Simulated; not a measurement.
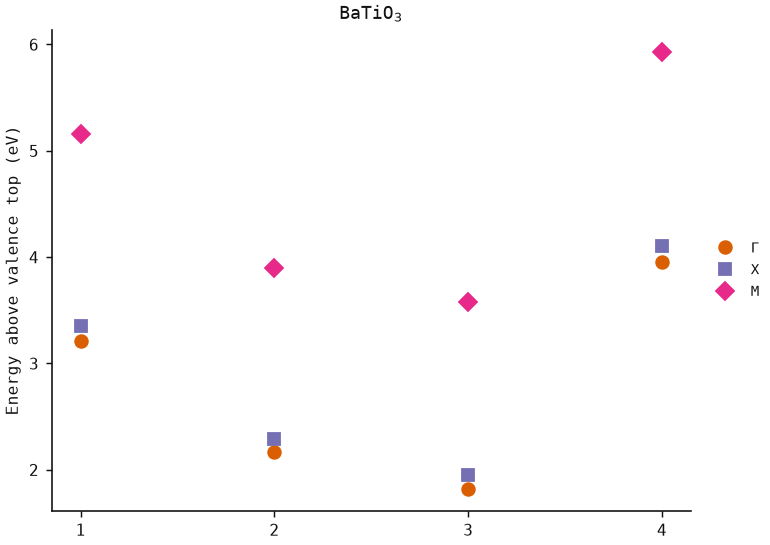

Lowest conduction level at each named k point, counted from the valence-band top at R, by several methods on one cell of cubic perovskite-type BaTiO₃, space group Pm-3m, 5 atoms in the cell, relaxed with r2SCAN; cubic a = 3.994 Å. All runs are without spin-orbit coupling and carry no moments.

**Which column is which method? They are HSE06, PBE0, PBE and r2SCAN.**

1 is HSE06; 2 is r2SCAN; 3 is PBE; 4 is PBE0.

| method | program | Γ (eV) | X (eV) | M (eV) |
| --- | --- | --- | --- | --- |
| PBE | unnamed code | 1.82 | 1.95 | 3.58 |
| r2SCAN | unnamed code | 2.17 | 2.29 | 3.90 |
| HSE06 | unnamed code | 3.21 | 3.35 | 5.16 |
| PBE0 | unnamed code | 3.95 | 4.10 | 5.93 |

**Does PBE0 shift these levels rigidly from PBE?**

The shifts are +2.13 eV at Γ, +2.15 eV at X and +2.35 eV at M, and at points that aren't plotted +2.48 eV (R): over the named points that both runs hold, a spread of 0.35 eV on a mean of 2.28 eV, so one shift describes them only roughly.

Settings. PBE: built-in PAW set, 6×6×6 k mesh, 420 eV cutoff, Fermi-Dirac smearing of 0.02 eV. r2SCAN: built-in PAW set, 6×6×6 k mesh, 500 eV cutoff, fixed occupations. HSE06: built-in PAW set, 4×4×4 k mesh, 420 eV cutoff, fixed occupations. PBE0: built-in PAW set, 4×4×4 k mesh, 420 eV cutoff, fixed occupations.

BaTiO3 is cubic only at high temperature; at room temperature it is distorted. r2SCAN, HSE06 and PBE0: the PAW data sets were made with another functional. LDA, GGA and most meta-GGA functionals understate gaps.

Wall-clock times with 5 atoms in the input: PBE single point, 4.6 s on 4 threads; r2SCAN single point, 10 s on 4 threads; PBE0 single point, 20 s on one NVIDIA H100 GPU, with 2 threads; HSE06 single point, 2.4 min on 4 threads. They ran on 2 to 4 threads of AMD EPYC 7R13 (Zen 3) or Intel Xeon at 2.5 GHz (Skylake/Cascade Lake), plus one NVIDIA H100 GPU for one of the runs. Each time covers all that its run computed. The hosts were shared, and the program was a development build.
